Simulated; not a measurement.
**Band-structure calculation, with input and output: AlN**

The run: band-structure calculation of AlN (Pm-3m, 2 atoms in the cell). Method and program: DFT, PBE, PAW with the program's default frozen-core files, scalar-relativistic, no spin polarisation.

Its volume is 0.80 times that of the source entry. It belongs to a series of runs on one base structure; here: volume scaled by 0.8, PAW files. Figures and captions count atoms from 1; the log counts them from 0 in places.

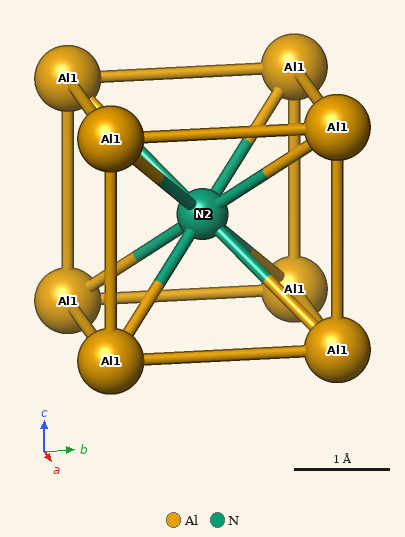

Fig. 1: The structure (ball-and-stick view of the cell of the calculation, seen slightly off an axis; atoms are numbered from 1 in the order of the input). Near neighbours in the crystal (not all of them lie inside the picture): Al has 6 Al at 2.43 Å and 8 N at 2.10 Å; N has 8 Al at 2.10 Å.

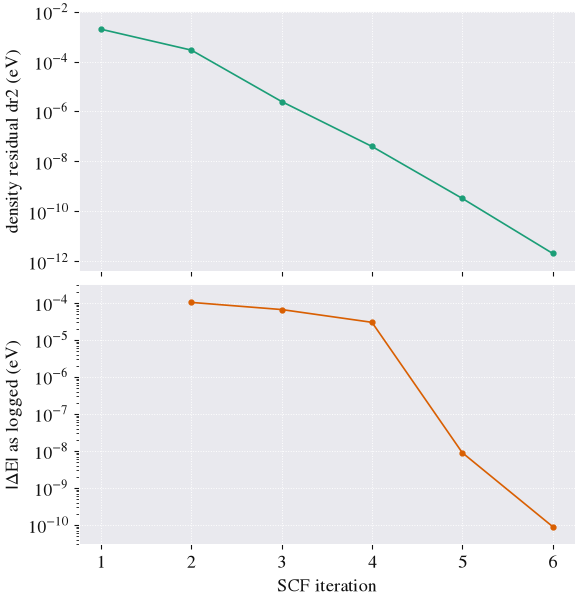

Fig. 2: Convergence of the self-consistent field: density residual dr2 and size of the energy change against the SCF iteration. The residual falls at every step.

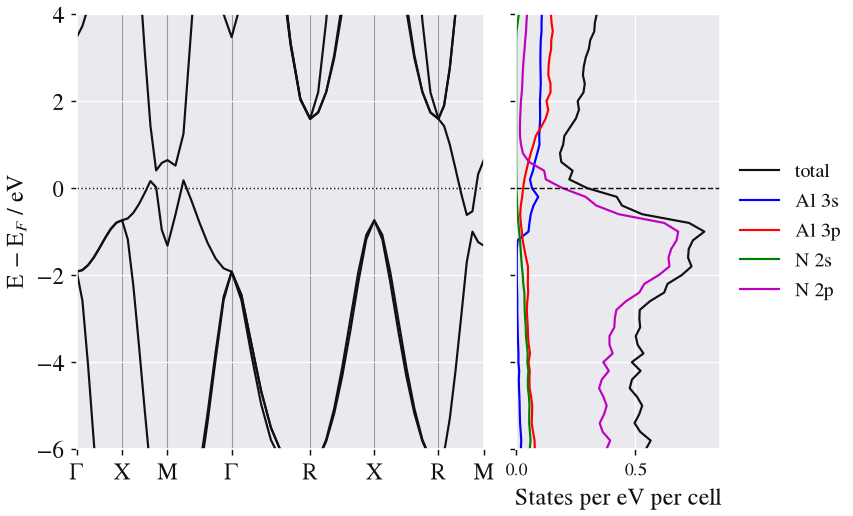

Fig. 3: Band structure along Γ–X–M–Γ–R–X–R–M and density of states (projected on Löwdin-orthogonalised atomic shells), with energies from the Fermi level. Bands cross the Fermi level: a metal at this level of theory.

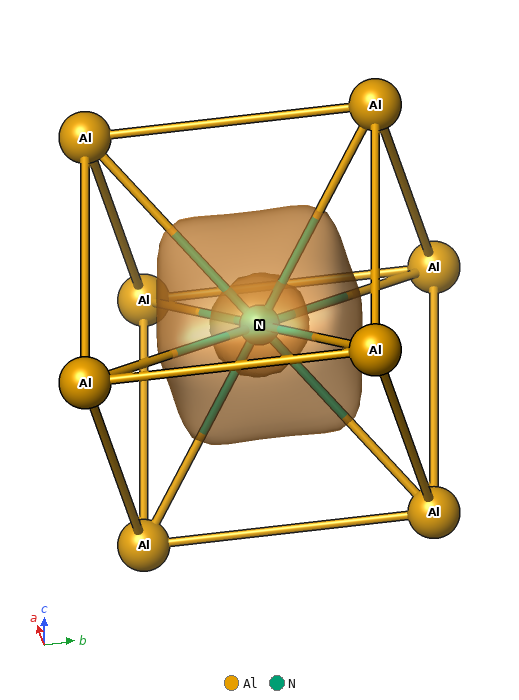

Fig. 4: Isosurface of the ELF at 0.65 (orange), seen at an oblique angle. Core shells and regions of very low density are left out. Sticks mark near contacts. The outline is the cell set on symmetry axes. Values along some short contacts: Al–N (2.10 Å): the ELF is about 0.70 at the midpoint. Al–Al (2.43 Å): the ELF is about 0.25 at the midpoint; no localised pair between them. The fields are those of the smooth PAW valence density.

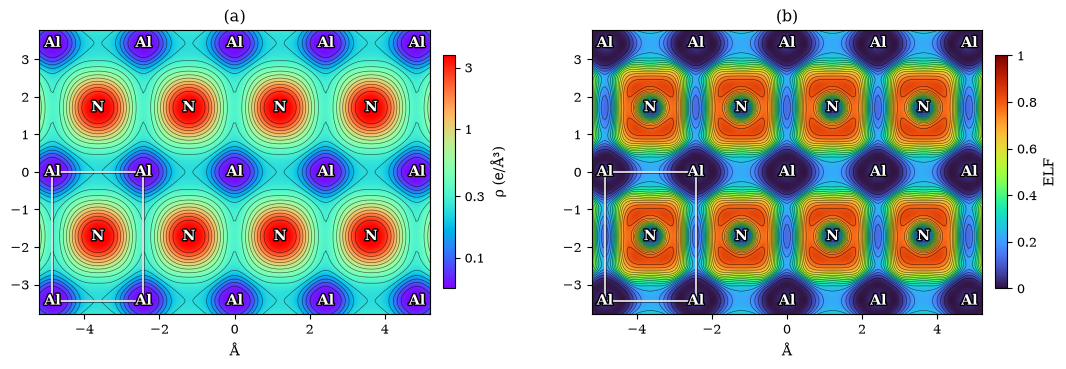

Fig. 5: (a) valence charge density (pseudo); (b) electron localisation function on the (101̄) plane of the conventional cell. The section cuts through Al and N sites. Al–N (2.10 Å): ρ is about 0.48 e/Å³ halfway; the ELF is about 0.70 at the midpoint. Al–Al (2.43 Å): ρ at the midpoint is about 0.23 e/Å³; the ELF is about 0.25 at the midpoint; no localised pair between them. Away from the nuclei the density in this plane falls to 0.22 e/Å³ at its lowest.

The input and output of the run follow.

**Input file**
```yaml
crystal:
  lattice:
    - [2.4270536038, 0.0, 0.0]
    - [0.0, 2.4270536038, 0.0]
    - [0.0, 0.0, 2.4270536038]
  atoms:
    - { symbol: Al, position: [0.0, 0.0, 0.0] }
    - { symbol: "N", position: [0.5, 0.5, 0.5] }
kpoints:
  mp_grid: { grid: [15, 15, 15] }
  band_path:
    path:
      - [0.0, 0.0, 0.0]
      - [0.0, 0.5, 0.0]
      - [0.5, 0.5, 0.0]
      - [0.0, 0.0, 0.0]
      - [0.5, 0.5, 0.5]
      - [0.0, 0.5, 0.0]
      - [0.5, 0.5, 0.5]
      - [0.5, 0.5, 0.0]
    npoints: 8
scf:
  occupations: { method: fermi_dirac, width: 0.1 }
hamiltonian:
  xc: pbe
  pseudopotentials: { kind: paw }
output:
  forces: true
  stress: true
  eigenvalues: true
  populations: true
  dos: { projected: true, de: 0.2, e_range: [-14, 8] }
  write_density: true
  write_potential: true
  elf: true
  volumetric_format: npy
```

Run as:
```bash
dft run input.yaml --threads 1 --pin off --max-ram 2048MiB --backend cpu --events-out ev --progress --plain --runs-dir out
```

**Output**
```
Engine: dft, x86_64-unknown-linux-gnu
Pseudopotentials: kind: paw
Pseudopotential: Al, paw, valence charge 3, recommended cutoff 420 eV (normal), Al.paw
Pseudopotential: N, paw, valence charge 5, recommended cutoff 420 eV (normal), N.paw
Functional definition: PBE
  parameter kappa = 0.804
  parameter beta = 0.06672455060314922
  exchange = pbe_x(kappa = kappa, mu = beta*pi^2/3)
  correlation = pbe_c(beta = beta)
Crystal: 2 atoms, lattice volume = 14.297 Å³
Basis set: ecut = 420 eV, 257 PW (Γ), exchange–correlation on 36×36×36 points (8 copies of the dense FFT grid, shifted against one another)
Bands: 8, of which v1, the nominal top of the filled ones, is band 4 counted from 1 (3 counted from 0)
Symmetry: 48 space group operations
Space group: Pm-3m (ITA 221), of the structure as read, at distance tolerance 2.4e-5 Å
k-points: 120 of 3375
Non-local potential: Al, projectors of the file, l = 0: 2, l = 1: 2, l = 2: 1
Non-local potential: N, projectors of the file, l = 0: 2, l = 1: 2, l = 2: 1
PAW form: soft (Blöchl's): semilocal exchange-correlation on the pseudo side does not see the compensation charge
PAW one-centre angular grid: Al, 110 points (default); XC on 64 Gauss nodes
PAW one-centre angular grid: N, 110 points (default); XC on 64 Gauss nodes
Initial density: superposition of atomic densities (neutral atoms: chi_scale 0, normalization atom), corrected by the library's trained network
Initial wavefunctions: pseudopotential atomic-orbital guess
Functional: x = pbe(κ = 0.804, μ = 0.2195149727645171), c = pbe(β = 0.06672455060314922)
SCF iter   1: F=—  HF=-920.195249 eV  |F-HF|=—  |Δ(HF+E_count)|=         —  Δρ=4.03e-3  dr2=1.96e-3  ethr=1.77e-3  ⟨swp⟩=5.0  Hψ=6695  notcnv=0
preconditioner: auto → none  [metal: Δε(μ)=0.111 eV  Ē_g=17.057 eV  σ=0.100 eV  W_gap=0.27  n_scr=0 (ndim 8)  ℏωp=27.8 eV  f_vac=0.000  D(μ)=0.39/eV (n_scr^D=0)]
SCF iter   2: F=—  HF=-920.195146 eV  |F-HF|=—  |Δ(HF+E_count)|=   1.03e-4  Δρ=1.73e-3  dr2=2.86e-4  ethr=2.45e-5  ⟨swp⟩=1.2  Hψ=1954  notcnv=0
SCF iter   3: F=—  HF=-920.195212 eV  |F-HF|=—  |Δ(HF+E_count)|=   6.60e-5  Δρ=2.28e-4  dr2=2.50e-6  ethr=3.57e-6  ⟨swp⟩=2.2  Hψ=1326  notcnv=0
SCF iter   4: F=—  HF=-920.195242 eV  |F-HF|=—  |Δ(HF+E_count)|=   2.98e-5  Δρ=1.75e-5  dr2=3.99e-8  ethr=3.12e-8  ⟨swp⟩=2.3  Hψ=1450  notcnv=0
iter 5 did not close the SCF: its close was put off for the readings that it lacked (scf_convergence_deferred on its scf_iter line)
SCF iter   5: F=-920.195242 eV  HF=-920.195242 eV  |F-HF|=2.55e-10  |Δ(HF+E_count)|=   8.92e-9  Δρ=1.45e-6  dr2=3.32e-10  ethr=4.99e-10  ⟨swp⟩=2.1  Hψ=1305  notcnv=0
SCF iter   6: F=-920.195242 eV  HF=-920.195242 eV  |F-HF|=1.59e-12  |Δ(HF+E_count)|=  9.00e-11  Δρ=1.28e-7  dr2=2.10e-12  ethr=4.15e-12  ⟨swp⟩=4.8  Hψ=5554  notcnv=0
SCF 1 converged in 6 iterations: F = -920.195242 eV  dr2 = 2.10e-12
  greatest PAW one-centre occupation: 0.811 electrons in one spin orbital (limit 2), on the N atom at site 1 (counted from 0), in its partial waves of l = 0
NSCF: frozen V_eff on 57 k-points
SCF converged after 6 iterations
Free energy (F): -920.195242 eV
Harris-Foulkes:  -920.195242 eV  (|F-HF|=1.59e-12)
Internal energy: -920.182520 eV  (E = F + TS)
E sigma→0 (E₀):  -920.188881 eV
Entropy (-TS):   -0.012722 eV (-6.361 meV/atom)
Fermi energy:    15.545029 eV
--- Per-component energies (eV) ---
  E_band       = 59.613610
  E_kinetic    = 169.054198
  E_local      = -145.491888  (includes V_loc(G=0)·N_el)
  E_nonlocal   = 56.244481
  E_hartree    = 57.672547
  E_xc         = -104.950354
  E_vxc        = -112.214719  (∫ρ·V_xc dr)
  E_paw        = -595.172221  (= ΣΔE_a)
  E_vpaw       = -23.323629  (= ΣTr[D̂ρ^β])
  E_aug_tail   = 0.000092  (compensation charges beyond the density's cutoff)
  E_ewald      = -357.539375
  E_smearing   = -0.012722  (= −TS)
  E_closure    = 0.000000  (closes the sum)
  Σ components = -920.195242   (vs F -920.195242, Δ=0.00e0)
--- Forces (eV/Å), atoms counted from 1 ---
  atom   1  Al    -0.00000000     0.00000000    -0.00000000
  atom   2  N      0.00000000     0.00000000     0.00000000
  max |Σ_I F_I| component: 1.59e-30 eV/Å
--- Stress (GPa, compression-positive) ---
       67.284020       0.000000       0.000000
        0.000000      67.284020       0.000000
        0.000000       0.000000      67.284020
  P = ⅓ Tr σ = 67.2840 GPa (672.840 kbar)
--- Band table (eV; the first three rows and the last of 120) ---
  k-point 0: bands = ["-5.1407", "13.6237", "13.6237", "13.6237", "19.0150", "21.5347", "21.5347", "34.7508"]
  k-point 1: bands = ["-5.0506", "12.8773", "13.6677", "13.6677", "19.2970", "21.6399", "22.0695", "34.5088"]
  k-point 2: bands = ["-4.7832", "11.2441", "13.7949", "13.7949", "19.7501", "21.9539", "23.3872", "33.8091"]
  k-point 119: bands = ["3.4031", "9.1696", "9.1721", "9.1721", "17.2620", "17.2686", "17.2686", "26.6357"]
--- Löwdin populations: 2 sites ---
  site symbol       q [e]
     0     Al      1.9143
     1      N      5.9724
  spilling = 0.014159 (of n_electrons = 8.000000)
```

**File populations.tsv**
```
# site	symbol	l	j	q
# orbitals = lowdin
# n_electrons = 8.000000
# spilling = 0.014159
0	Al	0_3S	-	0.492133
0	Al	1_3P	-	1.422156
1	N	0_2S	-	1.516978
1	N	1_2P	-	4.455460
```

**File v_z.tsv**
```
# z_ang	v_es[eV]	v_tot[eV]
# format = dft-planar-average/11
# xc	pbe
# density_cutoff_ev	1680
# datasets	Al=:simpson_from_first_knot:soft	N=:simpson_from_first_knot:soft
# lattice	2.427053604	0.000000000	0.000000000
# lattice	0.000000000	2.427053604	0.000000000
# lattice	0.000000000	0.000000000	2.427053604
# sites	2
# site	13	0.000000000	0.000000000	0.000000000
# site	7	1.213526802	1.213526802	1.213526802
0.000000	5.267124e0	-6.738262e0
0.134836	5.332205e0	-6.613773e0
0.269673	5.493219e0	-6.505639e0
0.404509	5.824436e0	-6.320004e0
0.539345	6.052505e0	-6.289654e0
0.674182	5.767723e0	-7.042220e0
0.809018	5.017774e0	-8.399544e0
0.943854	3.933296e0	-9.924318e0
1.078690	2.893481e0	-1.118582e1
1.213527	2.457105e0	-1.170761e1
1.348363	2.893481e0	-1.118582e1
1.483199	3.933296e0	-9.924318e0
1.618036	5.017774e0	-8.399544e0
1.752872	5.767723e0	-7.042220e0
1.887708	6.052505e0	-6.289654e0
2.022545	5.824436e0	-6.320004e0
2.157381	5.493219e0	-6.505639e0
2.292217	5.332205e0	-6.613773e0
```

**Key numbers**

| quantity | value |
| --- | --- |
| outcome | converged |
| space group (tolerance 0.01 Å) | Pm-3m (221) |
| electrons treated | 8 |
| free energy | −920.1952 eV |
| Fermi energy | 15.545 eV |
| pressure | 67.28 GPa |
| electronic character | metal |
| largest force (length of the vector) | under 0.001 eV/Å |
| hardware | 1 thread of Intel Xeon (Sapphire Rapids), 64 GiB of memory available, shared host |
| wall time | 1.4 s |
| peak memory | 0.31 GiB |

**Notes**

The cell is under a pressure of 67 GPa at this level, so it is not at its volume of zero pressure.
